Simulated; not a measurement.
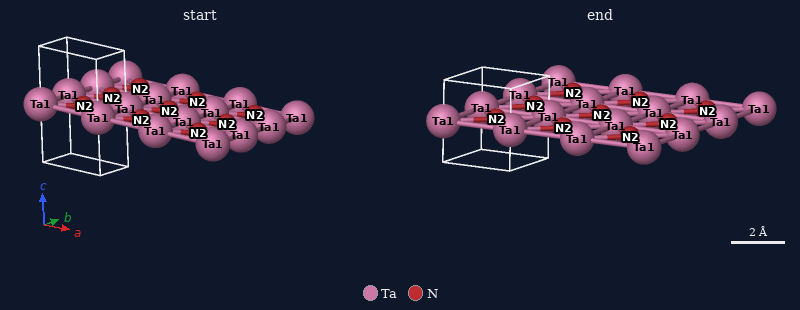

The structure of solid TaN (a generated structure, set up in C2/m) (coarse preliminary run) before (left) and after (right) a relaxation, at one scale.

Style: ball-and-stick. Shown: the cell of the calculation, repeated 3 × 3 × 1 with one cell outlined, slightly off an axis.

Theory: DFT PBE, scalar-relativistic, plane waves, PAW.

Input file:
```yaml
crystal:
  lattice:
    - [1.7050397, -2.14251378, 0.0]
    - [1.7050397, 2.14251378, 0.0]
    - [-0.6473645, 0.0, 4.51169725]
  atoms:
    - { symbol: Ta, position: [0.0, 0.0, 0.5] }
    - { symbol: "N", position: [0.5, 0.5, 0.5] }
basis:
  ecutwfc: 420
kpoints:
  mp_grid: { grid: [6, 6, 4] }
hamiltonian:
  xc: pbe
scf:
  occupations: { method: gaussian, width: 0.1 }
  lower_state_search: "off"
output:
  forces: true
  stress: true
  eigenvalues: true
relax:
  adjacent_minimum: "off"
  f_tol: 0.04
  max_steps: 70
  cell: { stress_tol: 0.4 }
```

Run as
```bash
dft run input.yaml --threads 1 --pin off --max-ram 2560MiB --backend cpu --events-out ev --progress --plain --runs-dir out
```

**Describe what moved and what it gained.**

No atom moves by more than 0.005 Å relative to the cell. The volume changes by −14.8 %, with a = b 2.738 → 2.954 Å (+7.9 %), c 4.558 → 3.218 Å (−29.4 %), α 95.1° → 90.0°, β 95.1° → 90.0°, γ 103.0° → 90.0°. Among the contacts that change: Ta1–Ta1 4.558 → 3.218 Å, Ta1–N2 1.705 → 2.088 Å, Ta1–Ta1 (another image) 2.738 → 2.954 Å, Ta1–N2 (another image) 2.143 → 2.090 Å. The space group (tolerance 0.01 Å) goes from C2/m (No. 12) to P4/mmm (No. 123). Over 11 accepted moves (13 points after the start) the energy falls by 2741 meV per atom. All forces vanish by symmetry, so only the cell relaxes. Pressure: 95.40 GPa at the start and 0.10 GPa at the end. The SCF was repeated twice at an unchanged geometry on a basis and grid sized afresh for the cell, which shifted the energy by 27.0 meV per atom at most. The run took 24 s on 1 thread of Arm Neoverse V1 (shared host), peak memory 0.3 GiB.

Limits of the set-up: the k-point mesh may be coarse for a cell with partly filled bands; without a dispersion correction the spacing of layers or molecules that only dispersion holds together is unreliable.
